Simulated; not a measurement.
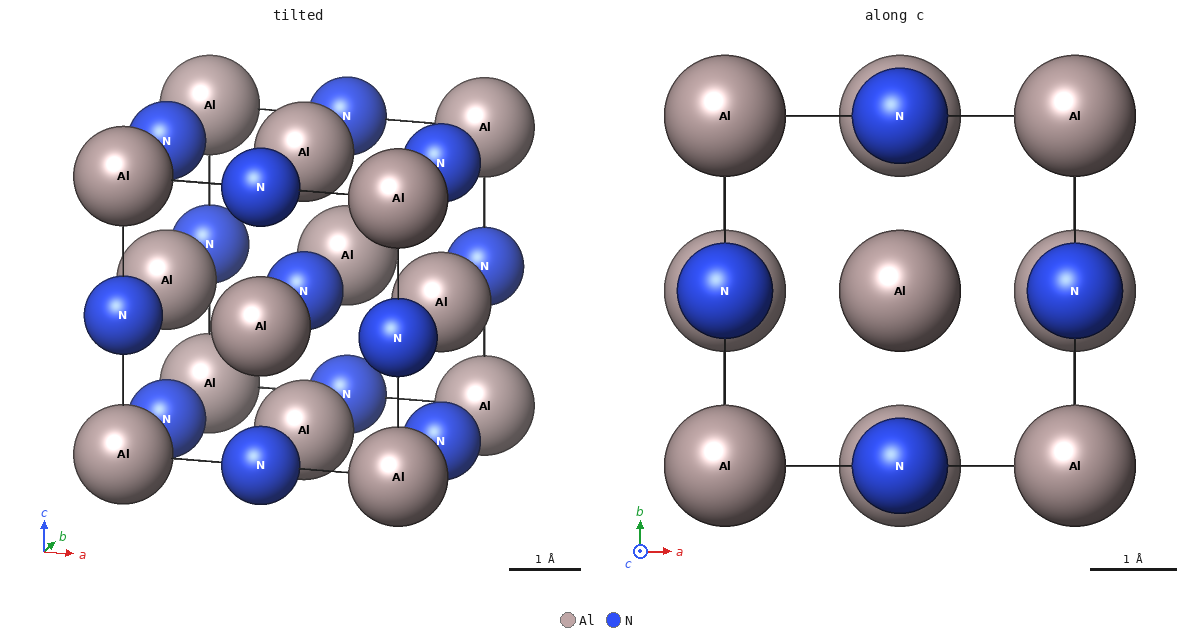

Structure drawing (spheres-only), viewed slightly off an axis and along the c axis. Atoms at the boundary of the conventional unit cell (the box) are drawn once for each face, edge or corner they touch.

AlN, rock salt (NaCl type), space group Fm-3m (No. 225), a = 4.078 Å, b = 4.078 Å, c = 4.078 Å, α = 90.00°, β = 90.00°, γ = 90.00°. It goes back to a structure type filled with these elements by a generator (whether the compound takes this form wasn't checked). The cell was then strained or its atoms displaced on purpose. The program was used for an electronic-structure calculation on it.

This one geometry was computed with an electronic-structure code (DFT, plane waves, PAW) at three levels of theory: HSE06, PBE and r2SCAN. It was relaxed with r2SCAN and then strained.

Q: Which level gives the highest pressure at this volume, and what does that say about its equilibrium volume?

A: Highest: PBE (-1.4 GPa), which points to the largest equilibrium volume. Lowest, with the smallest volume: HSE06 (-9.3 GPa). Levels within 0.5 GPa of each other can't be told apart.

Q: How does the band gap change with the level of theory?

A: PBE: a gap of 4.38 eV, indirect; r2SCAN: a gap of 5.22 eV, indirect; HSE06: a gap of 5.77 eV, indirect.

Q: Collect the results in a table.

A:
| level | cutoff (eV) | k-mesh of the run's cell | gap (eV) | pressure (GPa) |
| --- | --- | --- | --- | --- |
| HSE06 | 420 | 8×8×8 | 5.77 | -9.3 |
| PBE | 420 | 10×10×10 | 4.38 | -1.4 |
| r2SCAN | 500 | 10×10×10 | 5.22 | -7.8 |

Gaps are taken on the k-mesh, the band path or extra points of each run.

Wall-clock times with 2 atoms in the input: PBE single point, 0.87 s; r2SCAN single point, 1.5 s; HSE06 single point, 24 s. They ran on 2 threads (processor not recorded). Each time covers all that its run computed. The program was a development build.
